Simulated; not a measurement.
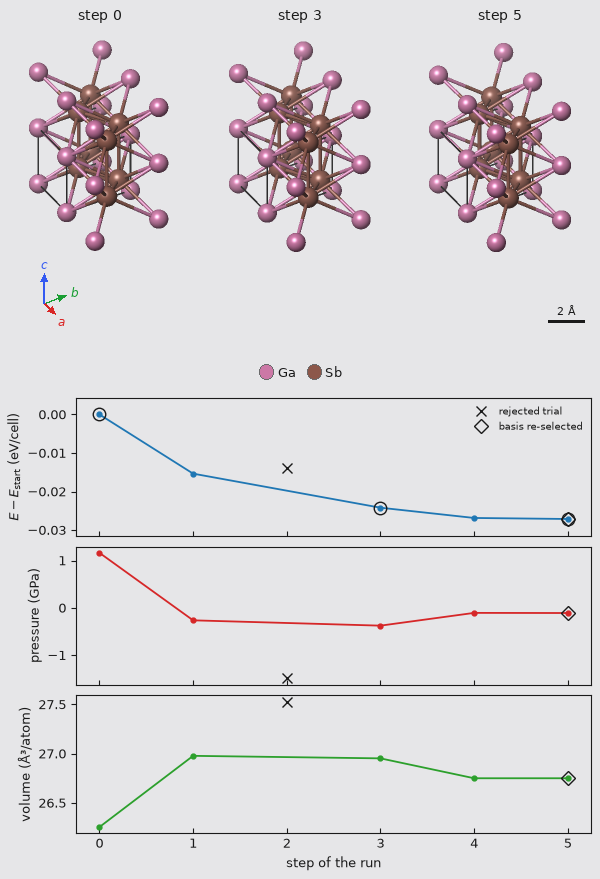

Frames of a relaxation of crystalline GaSb₂ (a generated structure, set up in P6/mmm) (coarse preliminary run), marked on the history of the run. Style: ball-and-stick. Shown: the cell of the calculation, repeated 2 × 1 × 2 with one cell outlined, from a free direction.

The calculation used DFT PBE, scalar-relativistic, plane waves, PAW. Set-up: plane-wave cutoff 420 eV; k-point mesh 6 × 6 × 6; occupations gaussian; smearing width 0.1 eV; no spin polarisation; cell and atoms relaxed; force threshold 0.04 eV/Å; at most 70 steps.

Question: Describe the path.

Answer: The atoms keep their places relative to the cell (all moves are under 0.005 Å). The volume changes by +1.9 %, with a = b 5.261 → 5.383 Å (+2.3 %), c 3.286 → 3.197 Å (−2.7 %). Some distances before and after: Sb–Sb 3.286 → 3.197 Å, Sb–Sb 3.037 → 3.108 Å, Ga–Sb 3.453 → 3.495 Å. The space group stays P6/mmm (No. 191). The energy falls by 27.1 meV per cell of the calculation in 3 accepted moves (5 points after the start). All forces vanish by symmetry, so only the cell relaxes. The pressure goes from 1.16 to −0.11 GPa. The line search rejected the trial step at point 2 of the run, counted from 0. The SCF was repeated once at an unchanged geometry on a basis and grid sized afresh for the cell, which shifted the energy by 0.3 meV per cell of the calculation at most. Cost: 17 s on 1 thread of Arm Neoverse V2, with other jobs on the host, peak memory 0.37 GiB. Energy changes below include the shifts from bases selected anew. From step 0 to 3: volume +2.7 %, energy −24.2 meV per cell of the calculation. From step 3 to 5: volume −0.7 %, energy −2.9 meV per cell of the calculation.

```tsv
step	E − E(0), meV/atom	pressure, GPa	volume, Å³/atom	note
0	0.00	1.16	26.255	
1	-5.12	-0.26	26.978	
2	-4.67	-1.49	27.528	rejected
3	-8.06	-0.38	26.952	
4	-8.95	-0.11	26.750	
5	-9.04	-0.11	26.750	same geometry, new basis
```
